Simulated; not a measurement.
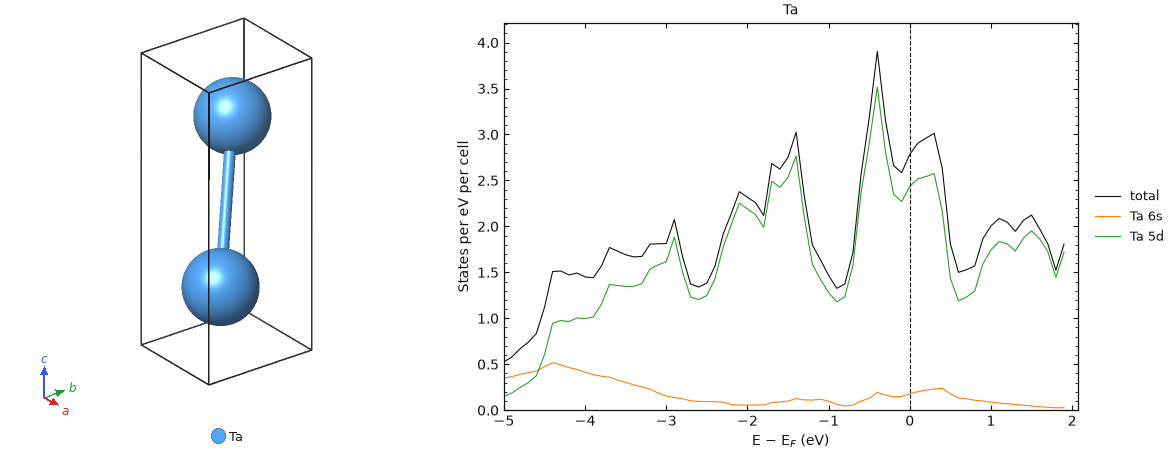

Density of states, beside the structure. Energies are counted from the Fermi level. The partial curves are projected on Löwdin-orthogonalised atomic shells.

The input:

```
crystal:
  lattice:
    - [2.9080615863, 0.0, 0.0]
    - [-1.4540307931, 2.5184552095, 0.0]
    - [0.0, 0.0, 5.1111471857]
  atoms:
    - { symbol: Ta, position: [0.3333333333, 0.6666666667, 0.75] }
    - { symbol: Ta, position: [0.6666666667, 0.3333333333, 0.25] }
basis:
  ecutwfc: 600
  ecutrho_ratio: 5
kpoints:
  mp_grid: { grid: [16, 16, 8] }
  band_path:
    path:
      - [[0.0, 0.0, 0.0], [0.5, 0.0, 0.0], [0.33333333, 0.33333333, 0.0], [0.0, 0.0, 0.0], [0.0, 0.0, 0.5], [0.5, 0.0, 0.5], [0.33333333, 0.33333333, 0.5], [0.0, 0.0, 0.5]]
      - [[0.5, 0.0, 0.5], [0.5, 0.0, 0.0]]
      - [[0.33333333, 0.33333333, 0.5], [0.33333333, 0.33333333, 0.0]]
    npoints: 10
hamiltonian:
  xc: pbe
scf:
  occupations: { method: gaussian, width: 0.05 }
output:
  forces: true
  stress: true
  eigenvalues: true
  populations: true
  dos: { projected: true, de: 0.02, nscf_kmesh: { grid: [24, 24, 12] } }
  bader: true
magnetization:
  noncollinear: true
  spin_orbit: true
checkpoint:
  read: start.run
  write: ck
  compress: false
  write_wavefunctions: false
  write_every: 100000
```

Q: What is the density of states at the Fermi level?

A: It is a metal. The density of states at the Fermi level is about 2.8 per eV and cell (mean within 0.25 eV), or 1.4 per atom.

Q: Which states dominate at the Fermi level?

A: By projected weight, the states within 0.3 eV of the Fermi level are Ta 5d almost alone.

Q: Where is the tallest peak in the window, and which states make it?

A: The tallest peak in the window is at −0.4 eV; by projected weight it is Ta 5d almost alone.

Cost: the run behind this (2 atoms in its input, 2 SCF iterations) took 39 s of wall time on 4 threads (processor not recorded). The program was a development build.
